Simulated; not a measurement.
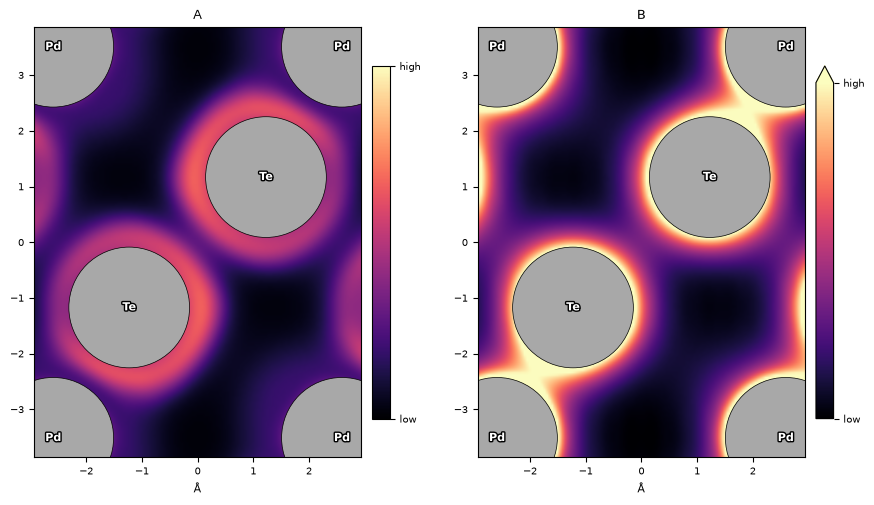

Te2Pd: 2 fields on the (110) plane of the conventional cell, with unlabelled colour scales. Grey discs cover the atomic cores.

Space group P-3m1; started from the 1T (CdI2) bulk prototype, which need not be the ambient phase.

Method: DFT, HSE06, plane waves, PAW.

Match the panels to the quantities (electron localisation function and valence pseudo-density).

Panel A: electron localisation function. Panel B: valence pseudo-density. From the grid: Te–Pd (2.71 Å): ρ is about 0.42 e/Å³ halfway; the ELF is about 0.50 at the midpoint.

The HSE06 single point behind this (3 atoms in its input) needed 25 s on 4 threads of Intel Xeon Platinum 8488C (Sapphire Rapids), with a peak memory of 2.2 GiB. The host was shared with other jobs. The program was a development build.
